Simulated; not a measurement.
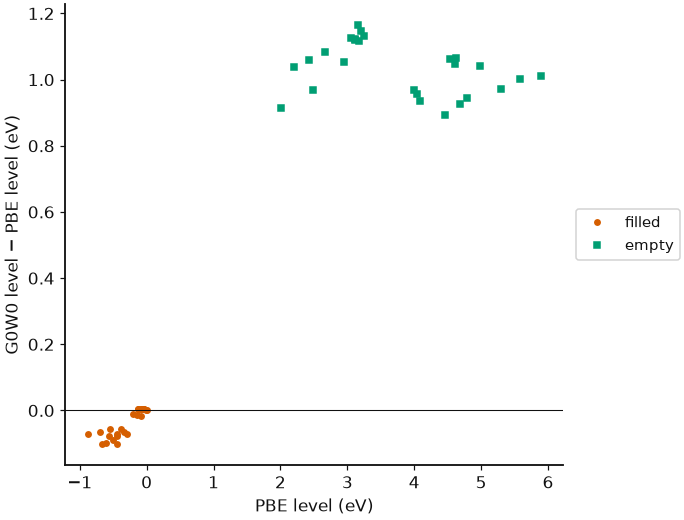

Change of each level from PBE to G0W0 against its PBE energy, both sets counted from their own valence top.

System: KInS$_{2}$, space group R-3m (No. 166), 4 atoms in the primitive cell, relaxed with r2SCAN; a = 3.900 Å, c = 21.856 Å (hexagonal axes). Starting point: PBE, built-in PAW set, no spin polarisation, no spin-orbit coupling, 4×4×4 k mesh, 420 eV cutoff, fixed occupations. Many-body step: G0W0 with empty bands 286, screening cutoff 120 eV and frequency treatment contour deformation.

Q: What does G0W0 do to the gap?

A: Over the k points that were corrected, the smallest gap goes from 2.01 eV in PBE ((0.00, 0.00, 0.25) to Γ) to 2.92 eV in G0W0 ((0.00, 0.00, 0.25) to Γ), a change of +0.91 eV (+46 %).

Q: What are the quasiparticle weights at the band edges?

A: The quasiparticle weight (renormalisation factor) lies between 0.74 and 0.80 for the top filled and first empty levels.

Q: Is the correction a rigid shift of the empty levels?

A: Counted from the valence top, the lowest empty level moves by +0.91 eV at Γ, +1.04 eV at F and +1.12 eV at (0.00, 0.00, 0.25); over the 13 points that were corrected the shifts run from +0.91 to +1.16 eV: a spread of 0.25 eV on a mean of 1.08 eV, so one scissor shift describes this level only roughly.

```
           k point  PBE direct gap (eV)  G0W0 direct gap (eV)
                 Γ                 2.14                  3.05
                 F                 2.39                  3.44
(0.00, 0.00, 0.25)                 3.12                  4.24
```

The k mesh is coarse (spacing up to 0.47 Å⁻¹), so the values aren't converged. The filled d shell of In makes such GW gaps lie low. Spin-orbit coupling is left out, which matters for In. The cell was built by a generator and needn't be a form met in nature. Bands, cutoffs and mesh are finite, so these values aren't at the basis limit.

Run time: the run behind this (4 atoms in its input) took 5.5 min (wall time) on 2 threads of Intel Xeon Platinum 8259CL (Skylake/Cascade Lake). The command was `dft run input.yaml --threads 2 --pin off --max-ram 2211MiB --backend cpu --events-out ev --progress --plain --runs-dir out`. The host was shared, so the time is rough. The program was a development build.
